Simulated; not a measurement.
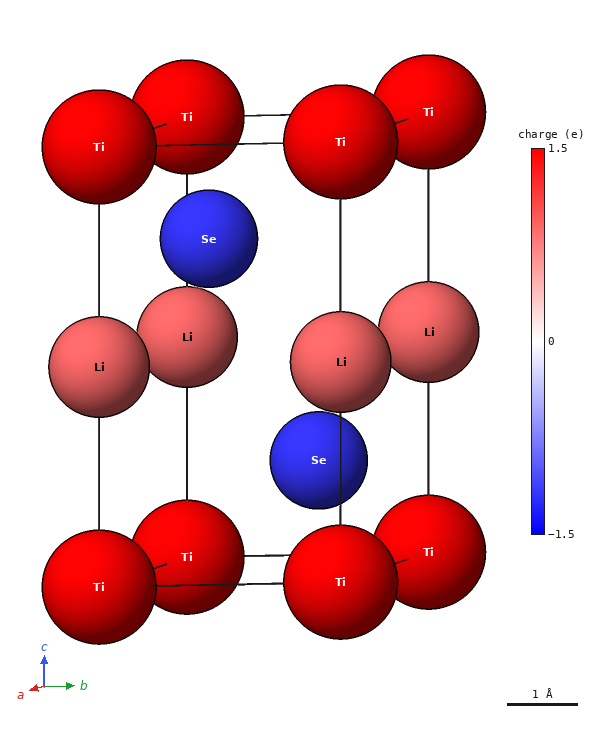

Spheres-only drawing of the structure, looking slightly off an axis. One simulation cell is framed, with atoms on its boundary repeated. The atoms of this LiTiSe2 cell are coloured by their Bader charge.

Level of theory and settings: unnamed code, DFT, PAW plane waves, PBE, 420 eV cutoff, k-point mesh 11×11×6, Fermi-Dirac smearing of 0.1 eV, no spin polarisation.

Which elements give up electrons and which take them?

Most positive: Ti; most negative: Se. Charges: about Li +0.9 e; Ti +1.5 e; Se -1.2 e.

Origin: a generated cell, made by putting these elements into a known structure type (the compound may or may not exist in this form); unrelaxed. An electronic-structure calculation with the program was run on it.

At this level of theory the cell isn't at rest (compressed, at 8 GPa and force components up to 0.9 eV/Å), so its distances can differ from those at equilibrium, the more so the softer the solid.

Timing: the run behind this (4 atoms in its input) took 31 s (wall time) on one thread (processor not recorded). The program was a development build.
